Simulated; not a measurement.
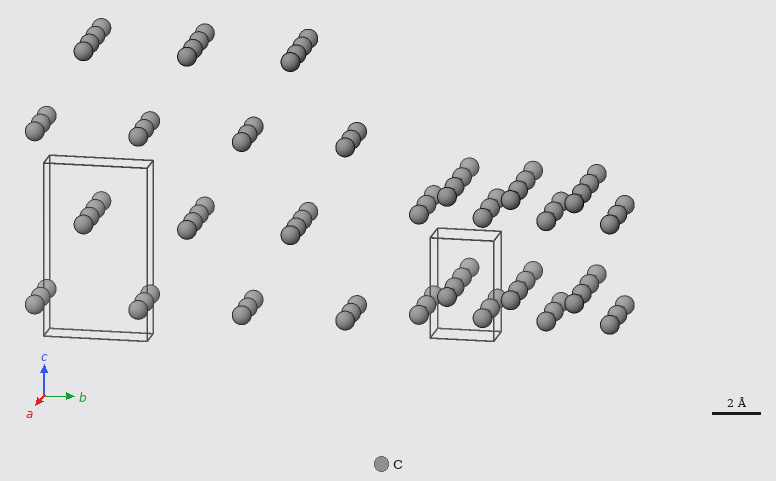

Two geometries of solid C (a generated structure, set up in Pmmn), drawn at one scale. One is the start of a relaxation, the other its converged end. The picture is a ball-and-stick view of the cell of the calculation, repeated 3 × 3 × 2 with one cell outlined, seen slightly off an axis.

These are results of DFT PBE, scalar-relativistic, plane waves, PAW, not measurements. Set-up: plane-wave cutoff 420 eV; k-point mesh 34 × 20 × 12; occupations gaussian; smearing width 0.1 eV; no spin polarisation; cell and atoms relaxed; force threshold 0.01 eV/Å; at most 80 steps.

Question: Which geometry has the lower energy?

Answer: The left one is the relaxed one. The largest moves relative to the cell, 0.97 Å, are those of C atoms. The volume changes by +123.2 %, with a 1.613 → 1.282 Å (−20.5 %), b 2.730 → 4.438 Å (+62.6 %), c 4.369 → 7.545 Å (+72.7 %). Near-neighbour distances that change, for instance: C–C 1.909 → 4.424 Å, C–C 1.613 → 1.282 Å. The space group (tolerance 0.01 Å) goes from Pmmn (No. 59) to Immm (No. 71). After 41 accepted moves (49 points after the start) the energy has fallen by 5.263 eV per cell of the calculation. The largest force component goes from 0.19 to under 0.0001 eV/Å. The pressure goes from −0.15 to 0.02 GPa. The line search rejected the trial step at point 33 of the run, counted from 0. At 7 points the geometry stayed and the basis and grid were re-selected for the new cell (energy shift of 0.137 eV per cell of the calculation at most each time). Cost: 36 min on 1 thread of Intel(R) Xeon(R) Processor @ 2.50GHz (Skylake/Cascade Lake) (shared host), peak memory 0.84 GiB.

Limits of the set-up: layers or molecules are held without a dispersion correction, so any spacing between them is unreliable.
